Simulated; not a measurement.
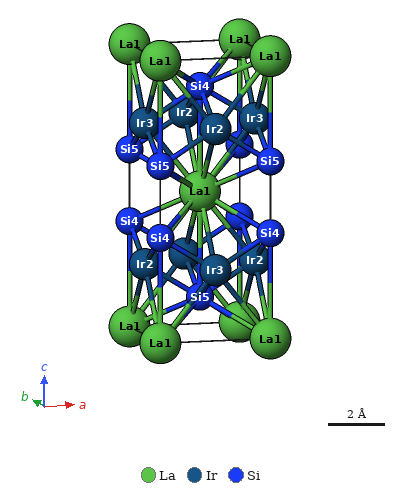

*The structure as given in the input (ball-and-stick view of the cell 2 times as large as that of the calculation, set on its symmetry axes, seen slightly off an axis; atoms are numbered from 1 in the order of the input).*

# Single-point calculation, with input and output: LaIr$_{2}$Si$_{2}$

LaIr$_{2}$Si$_{2}$ (5 atoms in the cell), computed with DFT, PBE, plane waves, PAW, spin-orbit coupling.

The structure was built on a prototype by a generator; it need not be a known phase. Some settings of this run were made unusual or wrong on purpose. Figures and captions count atoms from 1; the log counts them from 0 in places.

## Input file
```yaml
crystal:
  lattice:
    - [-2.0706426339, 2.0706426339, 5.1767169676]
    - [2.0706426339, -2.0706426339, 5.1767169676]
    - [2.0706426339, 2.0706426339, -5.1767169676]
  atoms:
    - { symbol: La, position: [0.0, 0.0, 0.0] }
    - { symbol: Ir, position: [0.75, 0.25, 0.5] }
    - { symbol: Ir, position: [0.25, 0.75, 0.5] }
    - { symbol: Si, position: [0.3728592123, 0.3728592123, 0.0] }
    - { symbol: Si, position: [0.6271407877, 0.6271407877, 0.0] }
basis:
  ecutwfc: 420
  ecutrho_ratio: 4
kpoints:
  mp_grid: { grid: [10, 9, 11] }
hamiltonian:
  xc: pbe
scf:
  occupations: { method: gaussian, width: 0.05 }
  max_iter: 60
output:
  forces: true
  stress: true
magnetization:
  noncollinear: true
  spin_orbit: true
```

Run on 4 threads of Intel Xeon (Sapphire Rapids), 32 GiB of memory available, shared host.

Launched with:
```bash
dft run input.yaml --threads 4 --pin off --max-ram 8192MiB --backend cpu --events-out ev --progress --plain --runs-dir out
```

## What the program printed
```
Warning: crystal.symmetry: narrowed to the stabiliser of the k-point mesh — unitary ops 16 → 2, anti-unitary 16 → 2; excluded 28 operations that carry a point of the 10×9×11 mesh (shift [0, 0, 0]) off the mesh (the run samples exactly the mesh kpoints.mp_grid names, as under crystal.symmetry.detect: false, and its converged state has the mesh's symmetry, not the crystal's; ε∞, the Born charges and the force constants of a linear response (`dielectric:` by the response, `phonons.method: dfpt`) are averaged over those of the crystal's operations that the state keeps within a tolerance, where `mesh_tensors`, `unaveraged_element` or `gamma_mean_max_change_ev_ang2` stands beside them; a row that `dielectric.field_direction` solves alone is averaged likewise, with nothing beside; a Γ-centred mesh of equal divisions is mapped onto itself by every operation and keeps the whole group, as does a half-shifted one under kpoints.further_shifts: images)
basis.fft_grid_basis auto: the FFT boxes are laid along the combinations [[1, 0, 1], [0, 1, 1], [0, 0, 1]] of the cell's own vectors, 4.141, 4.141 and 5.948 Å long. The dense box has 30×30×40 points. Along the cell's own vectors, as sized, it would have 40×40×40, 1.78 times as many. Of the 16 symmetry operations that the crystal satisfies within crystal.symmetry.tolerance (time reversal apart; of a slab, those that keep its plane) the dense box along the cell's own vectors carries 16, and the one as laid loses 12 of those. basis.fft_grid_basis: typed keeps the cell's own vectors: state it where this run's energies or levels are differenced outside the engine with another run's, or held beside a run that keeps those vectors.
Engine: dft, x86_64-unknown-linux-gnu
Pseudopotentials: kind: paw_fr
Pseudopotential: La, paw_fr, valence charge 11, recommended cutoff 420 eV (normal), La.paw#standard-fr
Pseudopotential: Ir, paw_fr, valence charge 17, recommended cutoff 420 eV (normal), Ir.paw#standard-fr
Pseudopotential: Si, paw_fr, valence charge 4, recommended cutoff 420 eV (normal), Si.paw#standard-fr
Functional definition: PBE
  parameter kappa = 0.804
  parameter beta = 0.06672455060314922
  exchange = pbe_x(kappa = kappa, mu = beta*pi^2/3)
  correlation = pbe_c(beta = beta)
non-collinear run that drives no moment, with spin-orbit: no starting moment large enough to seed its density (crystal.atoms[].spin), no starting occupations that ask for one, no magnetisation constraint and no magnetic field, so the semilocal B_xc is pinned to zero
Crystal: 5 atoms, lattice volume = 88.782 Å³
Basis set: ecut = 420 eV, 1693 PW (Γ), FFT grids on a1+a3, a2+a3, a3, exchange–correlation on 60×60×80 points (8 copies of the dense FFT grid, shifted against one another)
Bands: 64, of which v1, the nominal top of the filled ones, is band 53 counted from 1 (52 counted from 0)
Symmetry: 2 space group operations + 2 with time reversal
k-points: 496 of 990
Projection manifold: j_resolved (fully-relativistic pseudo-atomic orbitals)
Non-local potential: La, projectors of the file, l = 0: 3, l = 1: 4, l = 2: 4, l = 3: 6
Non-local potential: Ir, projectors of the file, l = 0: 3, l = 1: 4, l = 2: 4, l = 3: 2
Non-local potential: Si, projectors of the file, l = 0: 2, l = 1: 4, l = 2: 4
PAW form: soft (Blöchl's): semilocal exchange-correlation on the pseudo side does not see the compensation charge
PAW one-centre angular grid: La, 590 points (default); XC on 64 Gauss nodes
PAW one-centre angular grid: Ir, 590 points (default); XC on 64 Gauss nodes
PAW one-centre angular grid: Si, 110 points (default); XC on 64 Gauss nodes
Initial density: superposition of atomic densities (chi_scale 0.1, normalization cell, long waves kept (reshape's long-wave potential 0.00 eV rms))
Initial wavefunctions: pseudopotential atomic-orbital guess
Functional: x = pbe(κ = 0.804, μ = 0.2195149727645171), c = pbe(β = 0.06672455060314922)
SCF iter   1: F=—  HF=-31469.867342 eV  |F-HF|=—  |Δ(HF+E_count)|=         —  Δρ=1.18e-1  dr2=3.13e1  dr2_m=0.00e0 (ungated)  ethr=3.10e-3  |M|=0.00e0 ∫|m|=0.00e0 μB  |m|>n=0.0e0 m-floor=0.0e0 τ_xc=0.0e0  β_m=0.30  ⟨swp⟩=4.5  Hψ=69399  notcnv=0
preconditioner: auto → Kerker (q_TF=auto, 2.504 Å⁻¹)  [metal: Δε(μ)=0.001 eV  Ē_g=6.685 eV  σ=0.050 eV  W_gap=0.01  n_scr=32 (ndim 8)  ℏωp=23.3 eV  f_vac=0.000  D(μ)=5.16/eV (n_scr^D=44)]
spin=Noncollinear: Kerker preconditioning applied to the charge; magnetization (m_x, m_y, m_z) channels mix plain (no charge-response kernel on spin).
SCF iter   2: F=—  HF=-31466.951021 eV  |F-HF|=—  |Δ(HF+E_count)|=    2.92e0  Δρ=3.95e-2  dr2=2.42e0  dr2_m=0.00e0 (ungated)  ethr=3.10e-3  |M|=0.00e0 ∫|m|=0.00e0 μB  |m|>n=0.0e0 m-floor=0.0e0 τ_xc=0.0e0  β_m=0.34  ⟨swp⟩=5.5  Hψ=42449  notcnv=0  defer=2508
SCF iter   3: F=—  HF=-31466.639947 eV  |F-HF|=—  |Δ(HF+E_count)|=   3.11e-1  Δρ=2.17e-2  dr2=6.33e-1  dr2_m=0.00e0 (ungated)  ethr=3.10e-3  |M|=0.00e0 ∫|m|=0.00e0 μB  |m|>n=0.0e0 m-floor=0.0e0 τ_xc=0.0e0  β_m=0.50  ⟨swp⟩=4.3  Hψ=23307  notcnv=0  defer=2702
SCF iter   4: F=—  HF=-31466.515680 eV  |F-HF|=—  |Δ(HF+E_count)|=   1.24e-1  Δρ=7.51e-3  dr2=7.65e-2  dr2_m=0.00e0 (ungated)  ethr=1.19e-3  |M|=0.00e0 ∫|m|=0.00e0 μB  |m|>n=0.0e0 m-floor=0.0e0 τ_xc=0.0e0  β_m=0.66  ⟨swp⟩=4.0  Hψ=25103  notcnv=0  defer=2838
SCF iter   5: F=—  HF=-31466.488416 eV  |F-HF|=—  |Δ(HF+E_count)|=   2.73e-2  Δρ=1.61e-3  dr2=4.31e-3  dr2_m=0.00e0 (ungated)  ethr=1.44e-4  |M|=0.00e0 ∫|m|=0.00e0 μB  |m|>n=0.0e0 m-floor=0.0e0 τ_xc=0.0e0  β_m=0.83  ⟨swp⟩=3.0  Hψ=24738  notcnv=0  defer=2898
SCF iter   6: F=—  HF=-31466.487713 eV  |F-HF|=—  |Δ(HF+E_count)|=   7.03e-4  Δρ=5.12e-4  dr2=4.41e-4  dr2_m=0.00e0 (ungated)  ethr=8.13e-6  |M|=0.00e0 ∫|m|=0.00e0 μB  |m|>n=0.0e0 m-floor=0.0e0 τ_xc=0.0e0  β_m=0.92  ⟨swp⟩=2.0  Hψ=28116  notcnv=0  defer=2902
SCF iter   7: F=—  HF=-31466.487639 eV  |F-HF|=—  |Δ(HF+E_count)|=   7.36e-5  Δρ=2.37e-4  dr2=9.44e-5  dr2_m=0.00e0 (ungated)  ethr=8.32e-7  |M|=0.00e0 ∫|m|=0.00e0 μB  |m|>n=0.0e0 m-floor=0.0e0 τ_xc=0.0e0  β_m=0.96  ⟨swp⟩=2.2  Hψ=17767  notcnv=0  defer=2902
SCF iter   8: F=—  HF=-31466.487617 eV  |F-HF|=—  |Δ(HF+E_count)|=   2.25e-5  Δρ=8.03e-5  dr2=1.24e-5  dr2_m=0.00e0 (ungated)  ethr=1.78e-7  |M|=0.00e0 ∫|m|=0.00e0 μB  |m|>n=0.0e0 m-floor=0.0e0 τ_xc=0.0e0  β_m=0.98  ⟨swp⟩=2.4  Hψ=24542  notcnv=0  defer=2902
SCF iter   9: F=—  HF=-31466.487614 eV  |F-HF|=—  |Δ(HF+E_count)|=   2.93e-6  Δρ=3.15e-5  dr2=1.98e-6  dr2_m=0.00e0 (ungated)  ethr=2.34e-8  |M|=0.00e0 ∫|m|=0.00e0 μB  |m|>n=0.0e0 m-floor=0.0e0 τ_xc=0.0e0  β_m=0.97  ⟨swp⟩=2.0  Hψ=25878  notcnv=0  defer=2902
SCF iter  10: F=-31466.487613 eV  HF=-31466.487613 eV  |F-HF|=3.89e-9  |Δ(HF+E_count)|=   5.50e-7  Δρ=3.33e-6  dr2=1.31e-8  dr2_m=0.00e0 (ungated)  ethr=1.89e-10  |M|=0.00e0 ∫|m|=0.00e0 μB  |m|>n=0.0e0 m-floor=0.0e0 τ_xc=0.0e0  ⟨swp⟩=3.9  Hψ=73189  notcnv=0
SCF 1 converged in 10 iterations: F = -31466.487613 eV  dr2 = 1.31e-8
  greatest PAW one-centre occupation: 1.000 electrons in one spin orbital (limit 2), on the Ir atom at site 2 (counted from 0), in its partial waves of l = 0
```

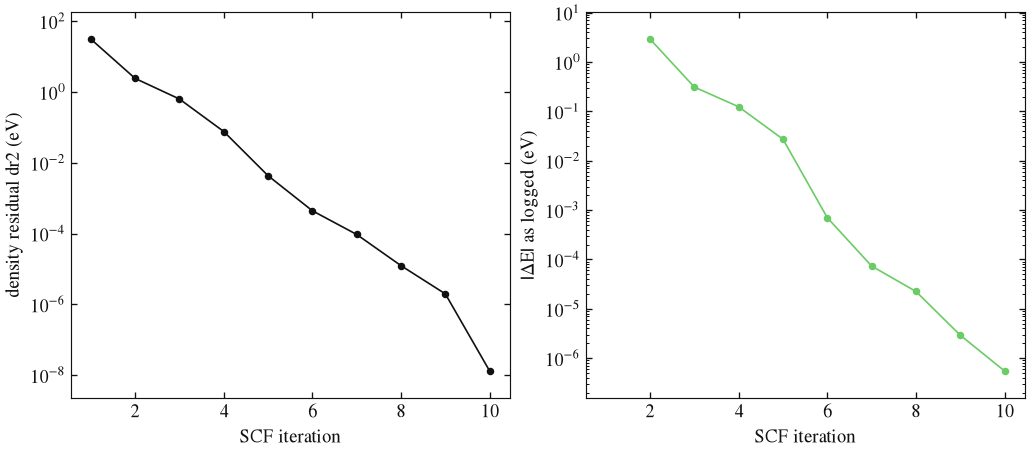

*Convergence of the self-consistent field: density residual dr2 and size of the energy change against the SCF iteration.*

The residual falls at every step.

```
SCF converged after 10 iterations
Magnetization: |M| = 0.0000 μB,  M = (+0.0000, +0.0000, +0.0000) μB
Absolute magnetization: 0.0000 μB (∫|m|)
  site 0: m = (+0.0000, +0.0000, +0.0000) μB, |m| = 0.0000 μB  (R = 1.32 Å)
  site 1: m = (+0.0000, +0.0000, +0.0000) μB, |m| = 0.0000 μB  (R = 1.00 Å)
  site 2: m = (+0.0000, +0.0000, +0.0000) μB, |m| = 0.0000 μB  (R = 1.00 Å)
  site 3: m = (+0.0000, +0.0000, +0.0000) μB, |m| = 0.0000 μB  (R = 1.00 Å)
  site 4: m = (+0.0000, +0.0000, +0.0000) μB, |m| = 0.0000 μB  (R = 1.00 Å)
Free energy (F): -31466.487613 eV
Harris-Foulkes:  -31466.487613 eV  (|F-HF|=3.89e-9)
Internal energy: -31466.484909 eV  (E = F + TS)
E sigma→0 (E₀):  -31466.486261 eV
Entropy (-TS):   -0.002704 eV (-0.541 meV/atom)
Fermi energy:    16.128938 eV
--- Per-component energies (eV) ---
  E_band       = -400.541485
  E_kinetic    = 1525.059679
  E_local      = -4327.861967  (includes V_loc(G=0)·N_el)
  E_nonlocal   = 273.685982
  E_hartree    = 1751.170639
  E_xc         = -789.374964
  E_vxc        = -846.478944  (∫ρ·V_xc dr)
  E_paw        = -24944.821288  (= ΣΔE_a)
  E_vpaw       = -527.282261  (= ΣTr[D̂ρ^β])
  E_aug_tail   = 0.000139  (compensation charges beyond the density's cutoff)
  E_ewald      = -4954.343128
  E_smearing   = -0.002704  (= −TS)
  E_closure    = 0.000000  (closes the sum)
  Σ components = -31466.487613   (vs F -31466.487613, Δ=0.00e0)
--- Forces (eV/Å), atoms counted from 1 ---
  atom   1  La     0.00000000     0.00000000     0.00000000
  atom   2  Ir     0.00069432     0.00159558    -0.00297351
  atom   3  Ir    -0.00069432    -0.00159558     0.00297351
  atom   4  Si    -0.00087669     0.00344940    -0.01090235
  atom   5  Si     0.00087669    -0.00344940     0.01090235
  max |Σ_I F_I| component: 4.34e-19 eV/Å
--- Stress (GPa, compression-positive) ---
       -0.037837      -0.017995      -0.025045
       -0.017995      -0.063823      -0.000192
       -0.025045      -0.000192       0.105717
  P = ⅓ Tr σ = 0.0014 GPa (0.014 kbar)
```

## Outcome

- outcome: converged
- space group (tolerance 0.01 Å): I4/mmm (139)
- electrons treated: 53
- free energy: −31466.4876 eV
- Fermi energy: 16.129 eV
- net moment of the cell: 0.00 μB
- integrated absolute moment: 0.00 μB
- pressure: 0.00 GPa
- largest force (length of the vector): 0.011 eV/Å
- wall time: 1.9 min (CPU time 7.5 min)
- peak memory: 3.6 GiB

## Remarks

The input was spoiled on purpose: a mesh that breaks the symmetry (`kpoints.mp_grid.grid`). It hardly changed the energy here: the run converged to that of the sound run within 1 meV per atom. The program warns: the k-point mesh lowers the symmetry that the run can use.
